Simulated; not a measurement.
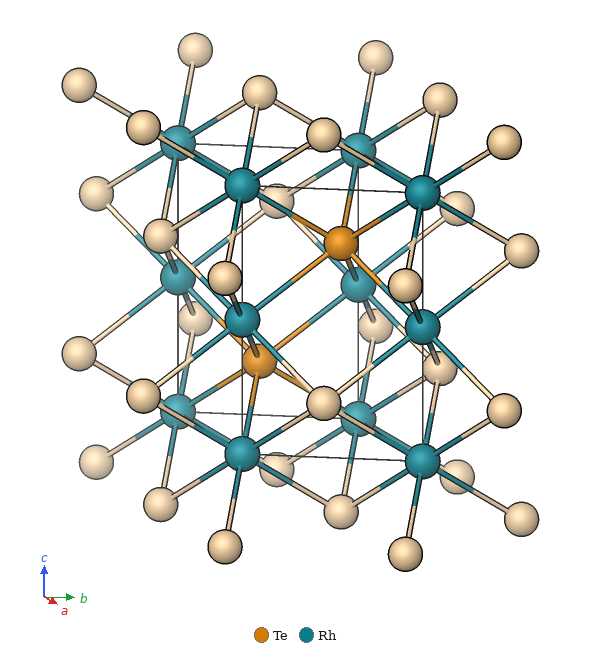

The figure gives a ball-and-stick picture of the atoms, viewed slightly off an axis. Atoms at the boundary of the simulation cell (the box) are drawn once for each face, edge or corner they touch. Neighbours across the faces are drawn wherever a bond reaches them, in fainter colours.

```xyz
4
Lattice="1.9626 3.3993 0.0000 -1.9626 3.3993 0.0000 0.0000 0.0000 5.9469" Properties=species:S:1:pos:R:3 pbc="T T T"
Te   -0.0002    2.2663    1.4867
Te   -0.0002    4.5322    4.4601
Rh    0.0000    0.0000    0.0000
Rh    0.0000    0.0000    2.9734
```

The numbers come from an electronic-structure code, DFT, PAW plane waves, r2SCAN, using a cutoff energy of 500 eV, Brillouin-zone sampling on a 10×10×6 mesh, Fermi-Dirac smearing of 0.1 eV, no spin polarisation.

### Estimate the Bader charges.

Te +0.15 e; Rh -0.15 e. Little charge moves, as in a metallic or covalent solid.

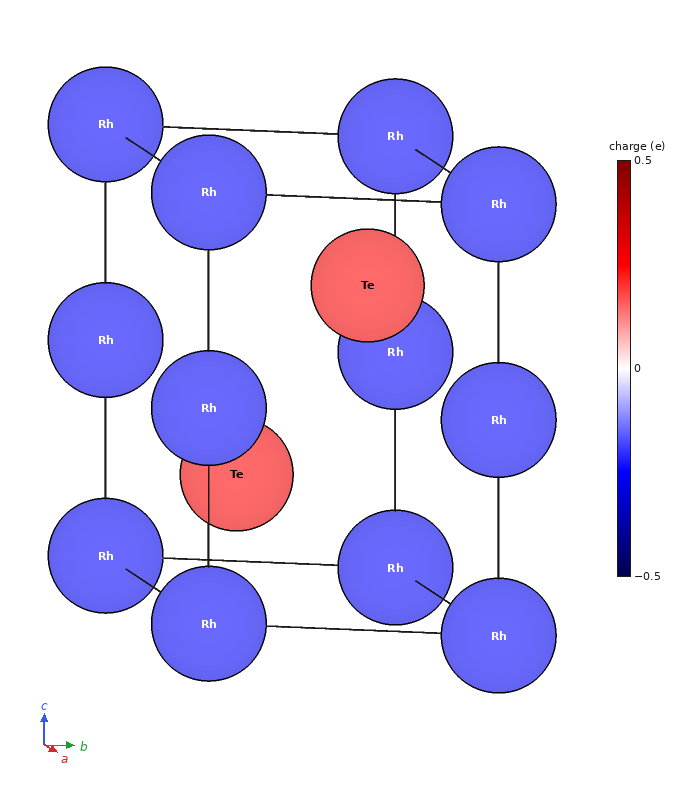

The atoms coloured by those charges.

Where the cell comes from: a generated cell, made by putting these elements into a known structure type (the compound may or may not exist in this form). No relaxation was applied. A calculation with the program used it as input.

Cost: the run behind this (4 atoms in its input) needed 44 s of wall time on one thread (processor not recorded). The program was a development build.
